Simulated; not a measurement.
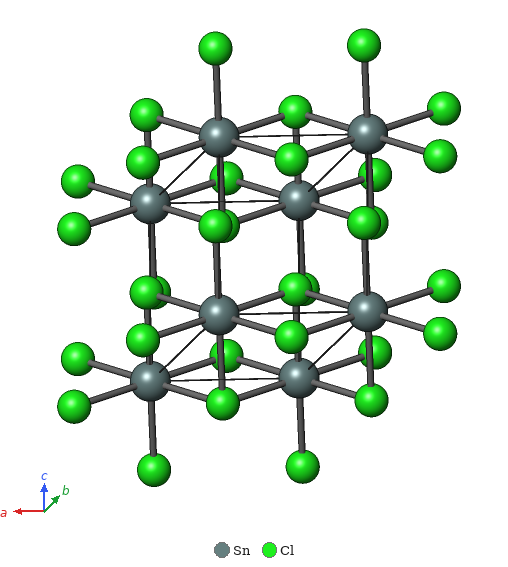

Ball-and-stick representation of a periodic structure, projected from a general direction. Atoms at the boundary of the conventional unit cell (the box) are drawn once for each face, edge or corner they touch. Atoms of adjacent cells appear where they bond to atoms in the box.

SnCl₂, space group P-3m1 (No. 164), a = 4.23 Å, b = 4.23 Å, c = 5.84 Å, α = 90.00°, β = 90.00°, γ = 120.00°.

Calculation details: DFT, PBE, plane waves, PAW; E_cut = 420 eV, a 12×12×4 mesh of k-points, Fermi-Dirac smearing of 0.02 eV, no spin polarisation.

### Metal or not?

A semiconductor at this level, with a gap of 2.09 eV, indirect; the smallest direct gap is 2.56 eV.

### What is the computed pressure?

The computed pressure is 1.4 GPa (compressed: it would expand).

It goes back to a structure type filled with these elements by a generator (whether the compound takes this form wasn't checked). The cell was then strained or its atoms displaced on purpose. The program was used for an electronic-structure calculation on it.

Run time: the PBE single point behind this (3 atoms in its input) took 3 s of wall time on 4 threads (processor not recorded). The command was `dft run input.yaml --threads 4 --pin off --max-ram 3686MiB --backend cpu --events-out ev --progress --plain --runs-dir out`. The program was a development build.
